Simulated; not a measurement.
**MnSn$_{3}$: density, localisation and related maps**

Input file:

```
crystal:
  lattice:
    - [0.0, 3.5862764502, 3.5862764502]
    - [3.5862764502, 0.0, 3.5862764502]
    - [3.5862764502, 3.5862764502, 0.0]
  atoms:
    - { symbol: Sn, position: [0.25, 0.25, 0.25] }
    - { symbol: Sn, position: [0.75, 0.75, 0.75] }
    - { symbol: Sn, position: [0.5, 0.5, 0.5] }
    - { symbol: Mn, position: [0.0, 0.0, 0.0], spin: 4.31 }
basis:
  ecutwfc: 420
kpoints:
  mp_grid: { grid: [10, 10, 10] }
hamiltonian:
  xc: pbesol
scf:
  occupations: { method: gaussian, width: 0.1 }
output:
  forces: true
  stress: true
  eigenvalues: true
  populations: true
  write_density: true
  write_potential: true
  elf: true
  volumetric_format: npy
magnetization:
  spin_polarized: true
relax:
  adjacent_minimum: "off"
  f_tol: 0.01
  max_steps: 80
  cell: { stress_tol: 0.05 }
```

Run with:

```sh
dft run input.yaml --threads 1 --pin off --max-ram 2560MiB --backend cpu --events-out ev --progress --plain --runs-dir out
```

Below, planes, directions and counts refer to the conventional cell (a = 7.19 Å, b = 7.19 Å, c = 7.19 Å, α = 90.00°, β = 90.00°, γ = 90.00°).

The fields are those of the run's last geometry, not of the input's.

Space group Fm-3m; started from the BiF3 (D0_3) prototype, which need not be the ambient phase; spin-polarised.

All numbers below come from DFT PBEsol, scalar-relativistic, plane waves, PAW.

Core electrons are frozen (PAW), and the valence fields are smoothed inside the atomic spheres.

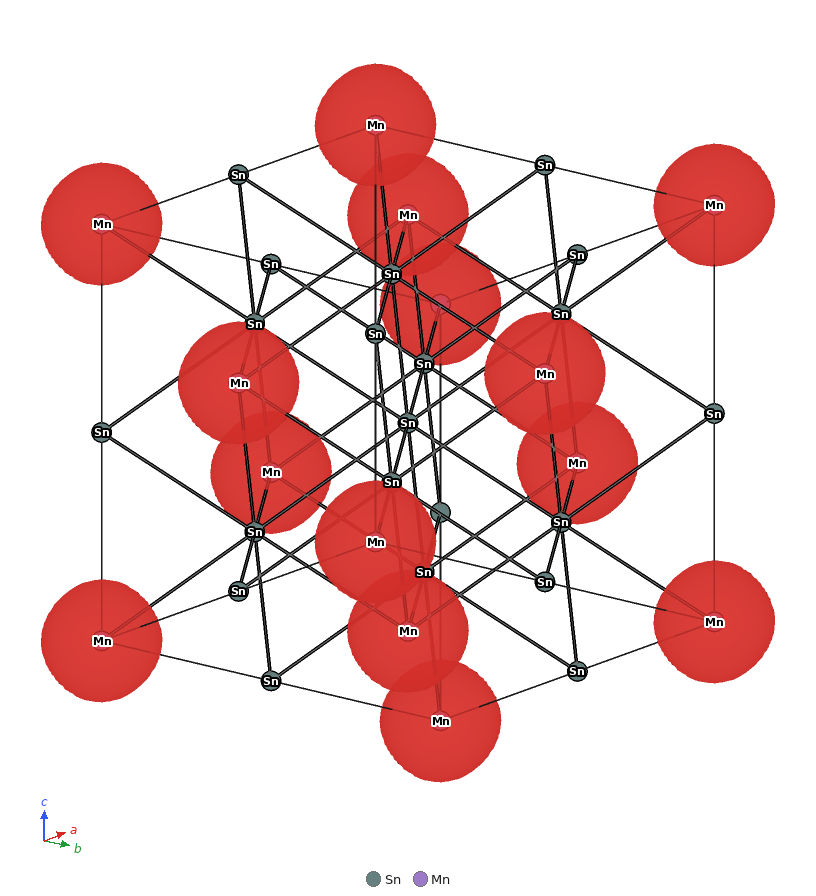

Figure 1. Isosurfaces of the magnetisation density (up minus down) at +0.15 (red) and −0.15 e/Å³ (blue), seen at an oblique angle. Sticks mark near contacts.

**Which atoms carry the moments, and with what signs?**

The largest spin moments sit on Mn: +4.0 μB (×4) in one cell of 16 atoms, with smaller moments on other sites: Sn (up to −0.07 μB): parallel main moments, as the calculation's own cell holds one site of this kind. The cell of the calculation (4 atoms) carries 3.8 μB of net spin moment. Only one sign reaches the isovalue.

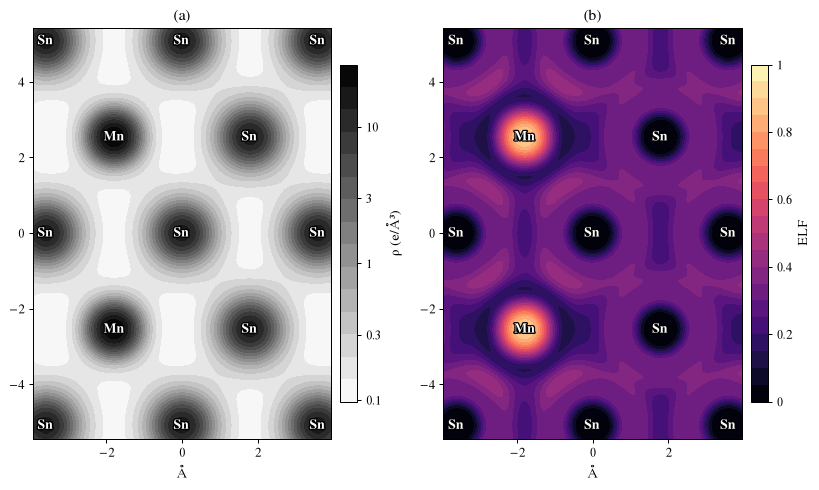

Figure 2. (a) valence pseudo-density; (b) electron localisation function on the (011) plane of the conventional cell.

**What do the fields say about this system?**

Atoms in the plane: Sn and Mn. Sn–Sn (3.11 Å): ρ at the midpoint is about 0.2 e/Å³; the ELF is about 0.35 at the midpoint. Mn–Sn (3.11 Å): ρ at the midpoint is about 0.17 e/Å³; the ELF is about 0.40 at the midpoint. Between the atoms the lowest density in this plane is 0.1 e/Å³. The features right at Mn lie inside the PAW spheres, where the map follows smoothed inner orbitals and isn't to be read closely.

**Does the calculation give a band gap?**

It is gapless in this calculation (a metal or semimetal).

Run time: the PBEsol cell relaxation behind this (4 atoms in its input) took 2.3 min of wall time on one thread of Intel Xeon Platinum 8375C (Ice Lake), with a peak memory of 0.63 GiB. The host was shared, and the program was a development build.
